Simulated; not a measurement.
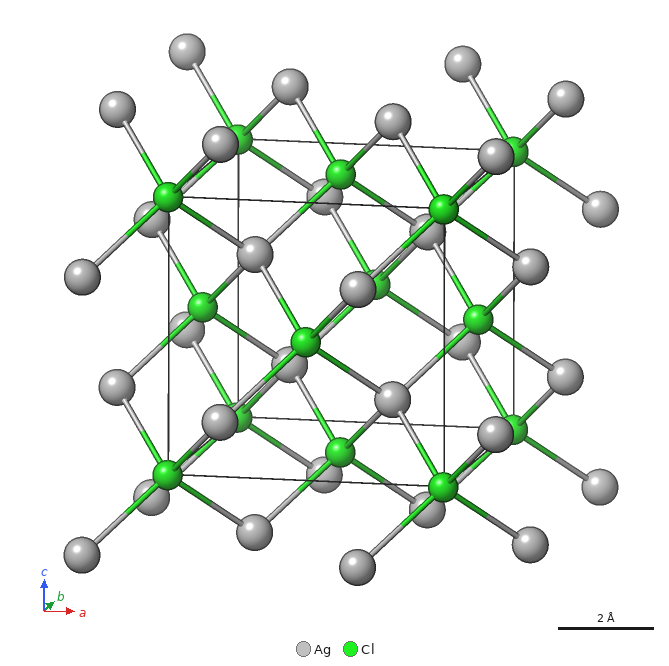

A ball-and-stick rendering, viewed slightly off an axis. The outline marks the drawn cell (a repeat of the simulation cell). The bonded neighbours beyond the faces are included.

AgCl, a = 6.007 Å, b = 6.007 Å, c = 6.007 Å, α = 89.61°, β = 89.61°, γ = 89.61°. Strictly the space group is R3m (No. 160, within 0.01 Å). It is a distorted form of a face-centred cubic structure, space group F-43m (No. 216) within 0.25 Å: zinc blende (sphalerite type). The model was built from a structure type filled with these elements by a generator (whether the compound takes this form wasn't checked). The cell was then strained or its atoms displaced on purpose. A calculation with the program used it as input.

This one geometry was computed with an electronic-structure code (DFT, plane waves, PAW) at three levels of theory: HSE06, r2SCAN and PBE. It was relaxed with r2SCAN and then strained.

**How does the band gap change with the level of theory?**

PBE: a gap of 1.25 eV, direct; r2SCAN: a gap of 1.64 eV, direct; HSE06: a gap of 2.71 eV, direct.

**Collect the results in a table.**

| level | cutoff (eV) | k-mesh of the run's cell | gap (eV) | pressure (GPa) |
| --- | --- | --- | --- | --- |
| HSE06 | 420 | 6×6×6 | 2.71 | 0.7 |
| r2SCAN | 500 | 8×8×8 | 1.64 | -0.3 |
| PBE | 420 | 8×8×8 | 1.25 | 0.8 |

Gaps are taken on the k-mesh, the band path or extra points of each run.

Wall time of the runs with 2 atoms in the input: PBE single point, 4.8 s; r2SCAN single point, 11 s; HSE06 single point, 2.7 min. They ran on 4 threads (processor not recorded). Launch command: `dft run input.yaml --threads 4 --pin off --max-ram 3686MiB --backend cpu --events-out ev --progress --plain --runs-dir out`. This isn't a like-for-like benchmark. The program was a development build.
